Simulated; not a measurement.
## Al143N144 (charge −2): geometry relaxation (part 5 of 5)

The same run, continued: Al143N144 (defect cell, 287 atoms in the cell, total charge −2); DFT, PBEsol, PAW, plane waves; cutoff 420 eV, 1×1×1 k-mesh, Fermi–Dirac smearing of 0.01 eV.

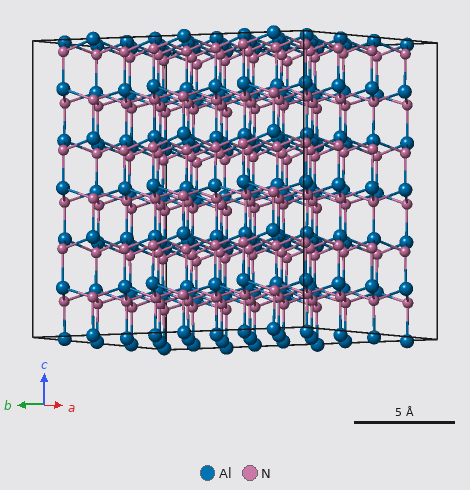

The starting structure (ball-and-stick view of the cell of the calculation, seen at an oblique angle).

Output, continued
```
    - { symbol: N, position: [0.2493310046701288, 0.7784234787798258, 0.7929571323841329] }
    - { symbol: N, position: [0.12493938156967933, 0.9442765144316065, 0.12660949027233334] }
    - { symbol: N, position: [0.12449133546668445, 0.9446764411569973, 0.45994442371547545] }
    - { symbol: N, position: [0.12468360223551014, 0.94453686281339, 0.7933284545580093] }
    - { symbol: N, position: [0.874981116084806, 0.27757287883312176, 0.1263316530212133] }
    - { symbol: N, position: [0.8753649582505402, 0.27721926493707033, 0.4598474201170787] }
    - { symbol: N, position: [0.8751082774160688, 0.27740352985422884, 0.7932012695983977] }
    - { symbol: N, position: [0.7502330401943773, 0.44415198819719437, 0.12518717231920243] }
    - { symbol: N, position: [0.7508414566165021, 0.4436434617877169, 0.4593954465236073] }
    - { symbol: N, position: [0.7502647508427781, 0.44410793082095007, 0.7931276876599948] }
    - { symbol: N, position: [0.6247631081130834, 0.6109029883922068, 0.12409138509970104] }
    - { symbol: N, position: [0.638905026551984, 0.6172694586202747, 0.45592139566787626] }
    - { symbol: N, position: [0.6281641054681694, 0.6125126646979864, 0.7937201140581204] }
    - { symbol: N, position: [0.4999766014568844, 0.7779492169239969, 0.1253364741234974] }
    - { symbol: N, position: [0.49995639452558005, 0.7787175282307504, 0.45949786656689934] }
    - { symbol: N, position: [0.49997152167049036, 0.7780820600774049, 0.793205400030425] }
    - { symbol: N, position: [0.37493377700068936, 0.9444029603203767, 0.12643891026540074] }
    - { symbol: N, position: [0.3749861023008496, 0.9449409465723636, 0.4599735055136559] }
    - { symbol: N, position: [0.3748848418955918, 0.944536865415015, 0.793204933550707] }
    - { symbol: N, position: [0.8751106579730387, 0.611064086574841, 0.12583880800466243] }
    - { symbol: N, position: [0.8765695405303129, 0.6103318912925971, 0.4599953251045638] }
    - { symbol: N, position: [0.8756622188332374, 0.6111415591092296, 0.7929091869832817] }
    - { symbol: N, position: [0.7502046999867034, 0.7776976050377519, 0.12596698541646983] }
    - { symbol: N, position: [0.7506423345993379, 0.7796315460600781, 0.46012736828370887] }
    - { symbol: N, position: [0.7506128326594729, 0.778432443098588, 0.7929585454796986] }
    - { symbol: N, position: [0.6250139082046146, 0.9444031416216907, 0.12644195466036043] }
    - { symbol: N, position: [0.6249550024640365, 0.9449397943780805, 0.459975119355581] }
    - { symbol: N, position: [0.6250578262856884, 0.9445384898704798, 0.7932042648789193] }
    - { symbol: N, position: [0.8750032494084281, 0.9442746303420699, 0.12661119000730137] }
    - { symbol: N, position: [0.8754704279764759, 0.9446796954023241, 0.459943014124163] }
    - { symbol: N, position: [0.8752594116359854, 0.9445401828785114, 0.7933321789634863] }
    - { symbol: N, position: [0.12496534045219891, 0.0553277761130929, 0.2932481455003636] }
    - { symbol: N, position: [0.12471246533955432, 0.05541172552568419, 0.6267158768497706] }
    - { symbol: N, position: [0.12490055623022854, 0.05537826640180479, 0.9600343044105791] }
    - { symbol: N, position: [-2.9934881291269482e-5, 0.22195962310108905, 0.2931387405885221] }
    - { symbol: N, position: [0.9999724146897203, 0.2219040925324793, 0.6266638044582286] }
    - { symbol: N, position: [0.9999727254453078, 0.22191354877730682, 0.9598871854059233] }
    - { symbol: N, position: [0.3750102129870193, 0.055552134092686514, 0.29327214392610973] }
    - { symbol: N, position: [0.37489573131585807, 0.05557843587108378, 0.6266228029417591] }
    - { symbol: N, position: [0.3749566733729542, 0.055519786081290455, 0.9598789194885001] }
    - { symbol: N, position: [0.2500410645580578, 0.22209627034633456, 0.2930777721061485] }
    - { symbol: N, position: [0.24943104872138275, 0.22155293876722337, 0.6267776410178355] }
    - { symbol: N, position: [0.24979018898001804, 0.2218743736879768, 0.9596989375397693] }
    - { symbol: N, position: [0.12480741616175733, 0.38862601063072166, 0.2928376791430505] }
    - { symbol: N, position: [0.1248204228559697, 0.38842066070730996, 0.6266001056860733] }
    - { symbol: N, position: [0.12466207462854259, 0.38848118507783613, 0.9594132210314527] }
    - { symbol: N, position: [-4.731081978808244e-5, 0.5554355456600877, 0.2928714841821641] }
    - { symbol: N, position: [0.9999735614674441, 0.5550925110326654, 0.6267830677168292] }
    - { symbol: N, position: [-3.1549283272070676e-5, 0.5553387539117542, 0.9594033241243356] }
    - { symbol: N, position: [0.6249316143893893, 0.05555067989452012, 0.2932712959001638] }
    - { symbol: N, position: [0.6250492129099459, 0.05558065463593232, 0.6266232622969786] }
    - { symbol: N, position: [0.62499625501738, 0.05551844608486939, 0.95987981073576] }
    - { symbol: N, position: [0.49996780052922885, 0.22241750757638276, 0.2932668354776344] }
    - { symbol: N, position: [0.4999751170393806, 0.2219851537934888, 0.6264184835561957] }
    - { symbol: N, position: [0.4999720759992411, 0.22193580561069295, 0.9594279594889721] }
    - { symbol: N, position: [0.37438197543158147, 0.3888586619075044, 0.2911590264110241] }
    - { symbol: N, position: [0.37400964431282785, 0.38795586944854105, 0.6266614550466626] }
    - { symbol: N, position: [0.3744525463731422, 0.3883247225024216, 0.9591640708776334] }
    - { symbol: N, position: [0.24985926736021324, 0.5549888288185946, 0.29118426445031587] }
    - { symbol: N, position: [0.2489402887531251, 0.5550698084356768, 0.626758364196621] }
    - { symbol: N, position: [0.24934402095064287, 0.5552353089889587, 0.9592293296251965] }
    - { symbol: N, position: [0.12521983475581686, 0.7219383262921174, 0.2932763329628151] }
    - { symbol: N, position: [0.1249711993003041, 0.7221434687113726, 0.6263601505358485] }
    - { symbol: N, position: [0.1248477187155735, 0.7221973980369903, 0.9593866959067633] }
    - { symbol: N, position: [0.999967960849206, 0.888547233991524, 0.2933086420665843] }
    - { symbol: N, position: [-3.1662746201269316e-5, 0.8888143302717126, 0.6265657624230423] }
    - { symbol: N, position: [0.9999741474199989, 0.8887347734641783, 0.9599022821794929] }
    - { symbol: N, position: [0.8749751716796442, 0.05532680094392855, 0.2932435736941387] }
    - { symbol: N, position: [0.8752314299383853, 0.05541157461765492, 0.6267170531649269] }
    - { symbol: N, position: [0.8750520518760871, 0.05537784410091116, 0.9600380919494027] }
    - { symbol: N, position: [0.7498958172447738, 0.22209761197579497, 0.293073378002471] }
    - { symbol: N, position: [0.7505193707878501, 0.2215509358048006, 0.6267779225773913] }
    - { symbol: N, position: [0.7501524188898444, 0.22187540171468126, 0.9597048770991333] }
    - { symbol: N, position: [0.6255378648006529, 0.3888608808993362, 0.2911616551857431] }
    - { symbol: N, position: [0.6259455824007523, 0.3879490687245423, 0.6266664926796105] }
    - { symbol: N, position: [0.6254808732818244, 0.38832722786955975, 0.9591678786763341] }
    - { symbol: N, position: [0.49993141187530515, 0.5553778939377508, 0.29148371369434084] }
    - { symbol: N, position: [0.5000115564888824, 0.5556556272308456, 0.6451492499914192] }
    - { symbol: N, position: [0.49997192652987743, 0.5554290642859312, 0.9552824030727689] }
    - { symbol: N, position: [0.3753637617700486, 0.7224082128663483, 0.2912892034488556] }
    - { symbol: N, position: [0.3746534217652492, 0.7232717899820343, 0.6267784852965761] }
    - { symbol: N, position: [0.3748209253145687, 0.7227273365113536, 0.9592911195686109] }
    - { symbol: N, position: [0.2500248284672637, 0.8887104190935373, 0.29314618250926716] }
    - { symbol: N, position: [0.24971500118561585, 0.8894361388227904, 0.6267504539134715] }
    - { symbol: N, position: [0.24988076979897691, 0.8890102634263122, 0.9597440714484505] }
    - { symbol: N, position: [0.875117481898927, 0.38862757086512517, 0.2928343415848859] }
    - { symbol: N, position: [0.8751235705914912, 0.3884187225709168, 0.6266049673097059] }
    - { symbol: N, position: [0.8752743278527962, 0.3884829461091603, 0.9594193263284608] }
    - { symbol: N, position: [0.7500313981530875, 0.5549897169588509, 0.2912037294479393] }
    - { symbol: N, position: [0.7510174773756425, 0.5550666820710628, 0.6267734360201387] }
    - { symbol: N, position: [0.7505931842992026, 0.5552407046421783, 0.9592416772284393] }
    - { symbol: N, position: [0.6245524216271346, 0.7223959992994238, 0.2913105497424643] }
    - { symbol: N, position: [0.6252881796930012, 0.7232763226944293, 0.626786689463338] }
    - { symbol: N, position: [0.6251282725319467, 0.7227271967441836, 0.9592983359353606] }
    - { symbol: N, position: [0.49996883203501075, 0.8889902184725794, 0.29300568941193206] }
    - { symbol: N, position: [0.4999684972684003, 0.8892038006346468, 0.6266526652482817] }
    - { symbol: N, position: [0.49997638225787927, 0.8892209153206555, 0.9595556312705128] }
    - { symbol: N, position: [0.8746997524696666, 0.7219353426481344, 0.29328252918630465] }
    - { symbol: N, position: [0.8749635013716996, 0.7221424134843154, 0.6263623491266705] }
    - { symbol: N, position: [0.8750929922664796, 0.7221983904966062, 0.9593940408664234] }
    - { symbol: N, position: [0.7499123311632478, 0.8887081750093417, 0.2931521624045712] }
    - { symbol: N, position: [0.7502258362671567, 0.8894407167494947, 0.6267481214388905] }
    - { symbol: N, position: [0.7500693209420468, 0.8890097168607644, 0.9597485203842784] }
--- Löwdin populations: 287 sites ---
  site symbol       q [e]    m [muB]
     0     Al      1.9299    -0.0000
     1     Al      1.9287     0.0001
     2     Al      1.9289     0.0000
     3     Al      1.9296    -0.0000
     4     Al      1.9288    -0.0000
     5     Al      1.9289    -0.0000
     6     Al      1.9301    -0.0000
     7     Al      1.9286    -0.0000
     8     Al      1.9289    -0.0000
     9     Al      1.9297    -0.0000
    10     Al      1.9296     0.0004
    11     Al      1.9289     0.0000
    12     Al      1.9292    -0.0000
    13     Al      1.9287    -0.0001
    14     Al      1.9289     0.0000
    15     Al      1.9300    -0.0001
    16     Al      1.9313    -0.0007
    17     Al      1.9284     0.0000
    18     Al      1.9301    -0.0000
    19     Al      1.9286    -0.0000
    20     Al      1.9289    -0.0000
    21     Al      1.9299    -0.0000
    22     Al      1.9259    -0.0004
    23     Al      1.9283    -0.0000
    24     Al      1.9309     0.0000
    25     Al      1.9283    -0.0027
    26     Al      1.9288     0.0001
    27     Al      1.9311     0.0000
    28     Al      1.9264    -0.0054
    29     Al      1.9283     0.0000
    30     Al      1.9303    -0.0000
    31     Al      1.9254    -0.0008
    32     Al      1.9278    -0.0000
    33     Al      1.9304    -0.0000
    34     Al      1.9280    -0.0001
    35     Al      1.9287    -0.0000
    36     Al      1.9299     0.0000
    37     Al      1.9286     0.0002
    38     Al      1.9289    -0.0000
    39     Al      1.9297    -0.0000
    40     Al      1.9295     0.0005
    41     Al      1.9289     0.0000
    42     Al      1.9309     0.0000
    43     Al      1.9282    -0.0026
    44     Al      1.9288    -0.0000
    45     Al      1.9327    -0.0001
    46     Al      1.9266    -0.0010
    47     Al      1.9311     0.0000
    48     Al      1.9267    -0.0039
    49     Al      1.9284     0.0000
    50     Al      1.9300    -0.0000
    51     Al      1.9297     0.0005
    52     Al      1.9288     0.0000
    53     Al      1.9292    -0.0000
    54     Al      1.9287    -0.0001
    55     Al      1.9289    -0.0000
    56     Al      1.9311    -0.0000
    57     Al      1.9263    -0.0055
    58     Al      1.9283     0.0000
    59     Al      1.9311     0.0000
    60     Al      1.9266    -0.0040
    61     Al      1.9284     0.0000
    62     Al      1.9295     0.0000
    63     Al      1.9290    -0.0001
    64     Al      1.9291    -0.0000
    65     Al      1.9303    -0.0000
    66     Al      1.9254    -0.0008
    67     Al      1.9278    -0.0000
    68     Al      1.9300    -0.0000
    69     Al      1.9298     0.0005
    70     Al      1.9288     0.0000
    71     Al      1.9293    -0.0000
    72     Al      1.9287     0.0000
    73     Al      1.9295    -0.0000
    74     Al      1.9292    -0.0000
    75     Al      1.9286     0.0000
    76     Al      1.9296    -0.0000
    77     Al      1.9297     0.0000
    78     Al      1.9289     0.0000
    79     Al      1.9291    -0.0000
    80     Al      1.9303     0.0000
    81     Al      1.9288    -0.0000
    82     Al      1.9288    -0.0000
    83     Al      1.9295    -0.0000
    84     Al      1.9288    -0.0000
    85     Al      1.9295    -0.0000
    86     Al      1.9278    -0.0003
    87     Al      1.9277    -0.0001
    88     Al      1.9290     0.0000
    89     Al      1.9318    -0.0001
    90     Al      1.9269    -0.0001
    91     Al      1.9289     0.0000
    92     Al      1.9278    -0.0007
    93     Al      1.9274    -0.0001
    94     Al      1.9291    -0.0000
    95     Al      1.9297    -0.0000
    96     Al      1.9288    -0.0000
    97     Al      1.9298    -0.0000
    98     Al      1.9292    -0.0000
    99     Al      1.9286    -0.0000
   100     Al      1.9296     0.0000
   101     Al      1.9278    -0.0004
   102     Al      1.9277    -0.0001
   103     Al      1.9290     0.0000
   104     Al      1.9311    -0.0025
   105     Al      1.9185    -0.0030
   106     Al      1.9313    -0.0000
   107     Al      1.9293    -0.0029
   108     Al      1.9191    -0.0040
   109     Al      1.9314    -0.0001
   110     Al      1.9279    -0.0004
   111     Al      1.9278    -0.0001
   112     Al      1.9292     0.0000
   113     Al      1.9291    -0.0000
   114     Al      1.9287    -0.0000
   115     Al      1.9297     0.0000
   116     Al      1.9297    -0.0000
   117     Al      1.9289     0.0000
   118     Al      1.9291    -0.0000
   119     Al      1.9318    -0.0001
   120     Al      1.9270    -0.0001
   121     Al      1.9289    -0.0001
   122     Al      1.9292    -0.0031
   123     Al      1.9191    -0.0041
   124     Al      1.9312     0.0000
   125     Al      1.9317    -0.0000
   126     Al      1.9270    -0.0001
   127     Al      1.9290    -0.0000
   128     Al      1.9298    -0.0000
   129     Al      1.9288     0.0000
   130     Al      1.9293    -0.0000
   131     Al      1.9278    -0.0007
   132     Al      1.9274    -0.0001
   133     Al      1.9291    -0.0000
   134     Al      1.9279    -0.0004
   135     Al      1.9278    -0.0001
   136     Al      1.9292     0.0000
   137     Al      1.9298     0.0000
   138     Al      1.9288     0.0000
   139     Al      1.9293    -0.0000
   140     Al      1.9291    -0.0000
   141     Al      1.9287    -0.0000
   142     Al      1.9297     0.0000
   143      N      6.0130     0.0000
   144      N      6.0144     0.0001
   145      N      6.0137     0.0000
   146      N      6.0127     0.0000
   147      N      6.0146     0.0009
   148      N      6.0140     0.0000
   149      N      6.0127     0.0000
   150      N      6.0143     0.0002
   151      N      6.0138     0.0000
   152      N      6.0126    -0.0000
   153      N      6.0140    -0.0000
   154      N      6.0139    -0.0000
   155      N      6.0123     0.0000
   156      N      6.0128     0.0002
   157      N      6.0135     0.0000
   158      N      6.0133     0.0001
   159      N      6.0144     0.0096
   160      N      6.0144     0.0002
   161      N      6.0147     0.0006
   162      N      6.0157     0.0004
   163      N      6.0133    -0.0000
   164      N      6.0130     0.0001
   165      N      6.0104     0.0232
   166      N      6.0152     0.0003
   167      N      6.0119     0.0000
   168      N      6.0116     0.0006
   169      N      6.0137    -0.0000
   170      N      6.0127     0.0000
   171      N      6.0146     0.0007
   172      N      6.0140     0.0000
   173      N      6.0133     0.0001
   174      N      6.0145     0.0096
   175      N      6.0145     0.0002
   176      N      6.0111     0.0003
   177      N      5.9713     0.1801
   178      N      6.0167     0.0133
   179      N      6.0110     0.0002
   180      N      5.9435     0.2522
   181      N      6.0177     0.0125
   182      N      6.0130     0.0001
   183      N      6.0131     0.0125
   184      N      6.0146     0.0002
   185      N      6.0125     0.0000
   186      N      6.0147     0.0012
   187      N      6.0142     0.0000
   188      N      6.0127     0.0000
   189      N      6.0144     0.0001
   190      N      6.0138     0.0000
   191      N      6.0145     0.0011
   192      N      6.0158     0.0004
   193      N      6.0133     0.0000
   194      N      6.0110     0.0002
   195      N      5.9408     0.2586
   196      N      6.0179     0.0120
   197      N      6.0143     0.0010
   198      N      6.0154     0.0008
   199      N      6.0133    -0.0000
   200      N      6.0124     0.0000
   201      N      6.0135     0.0001
   202      N      6.0136     0.0000
   203      N      6.0130     0.0001
   204      N      6.0103     0.0233
   205      N      6.0153     0.0003
   206      N      6.0130     0.0002
   207      N      6.0131     0.0123
   208      N      6.0146     0.0002
   209      N      6.0124     0.0000
   210      N      6.0135     0.0000
   211      N      6.0136     0.0000
   212      N      6.0125     0.0000
   213      N      6.0147     0.0009
   214      N      6.0142     0.0000
   215      N      6.0125     0.0000
   216      N      6.0138     0.0000
   217      N      6.0132     0.0000
   218      N      6.0125     0.0000
   219      N      6.0137     0.0000
   220      N      6.0134     0.0000
   221      N      6.0124     0.0000
   222      N      6.0135     0.0000
   223      N      6.0131     0.0000
   224      N      6.0115     0.0001
   225      N      6.0143     0.0001
   226      N      6.0134     0.0000
   227      N      6.0118     0.0002
   228      N      6.0129     0.0000
   229      N      6.0141     0.0001
   230      N      6.0105     0.0001
   231      N      6.0150    -0.0001
   232      N      6.0136     0.0000
   233      N      6.0124     0.0000
   234      N      6.0134     0.0000
   235      N      6.0131     0.0000
   236      N      6.0111    -0.0000
   237      N      6.0129    -0.0001
   238      N      6.0134     0.0000
   239      N      6.0120     0.0032
   240      N      6.0166     0.0002
   241      N      6.0147     0.0007
   242      N      6.0119     0.0038
   243      N      6.0170     0.0001
   244      N      6.0148     0.0007
   245      N      6.0110    -0.0001
   246      N      6.0126    -0.0001
   247      N      6.0131     0.0000
   248      N      6.0123    -0.0000
   249      N      6.0134    -0.0000
   250      N      6.0128    -0.0000
   251      N      6.0125     0.0000
   252      N      6.0138     0.0000
   253      N      6.0132     0.0000
   254      N      6.0115     0.0001
   255      N      6.0142     0.0001
   256      N      6.0134     0.0000
   257      N      6.0120     0.0033
   258      N      6.0166     0.0002
   259      N      6.0146     0.0010
   260      N      6.0135     0.0074
   261      N      5.9757     0.1729
   262      N      6.0058    -0.0001
   263      N      6.0117     0.0041
   264      N      6.0167     0.0001
   265      N      6.0146     0.0009
   266      N      6.0116     0.0001
   267      N      6.0141     0.0001
   268      N      6.0132     0.0000
   269      N      6.0118     0.0001
   270      N      6.0129     0.0000
   271      N      6.0142     0.0001
   272      N      6.0116     0.0044
   273      N      6.0171     0.0001
   274      N      6.0148     0.0008
   275      N      6.0116     0.0044
   276      N      6.0167     0.0001
   277      N      6.0147     0.0007
   278      N      6.0120     0.0001
   279      N      6.0128     0.0000
   280      N      6.0139     0.0001
   281      N      6.0110    -0.0001
   282      N      6.0126    -0.0001
   283      N      6.0131     0.0000
   284      N      6.0116     0.0001
   285      N      6.0141     0.0002
   286      N      6.0132     0.0000
  spilling = 0.008226 (of n_electrons = 1151.000000)
```

Results in brief

| quantity | value |
| --- | --- |
| outcome | converged |
| electrons treated | 1151 |
| free energy | −129907.9143 eV |
| Fermi energy | 8.215 eV |
| net moment of the cell | 1.00 μB |
| largest force (length of the vector) at the end | 0.017 eV/Å |
| hardware | 1 × NVIDIA GB300 Max-Q, 8 threads of Arm Neoverse-V2, 80 GiB of memory available, shared host |
| wall time | 1.9 min (CPU time 2.8 min) |
| peak memory | 3.3 GiB |

Remarks

The k-point mesh may be coarse for a cell of this size, so the results may not be converged.
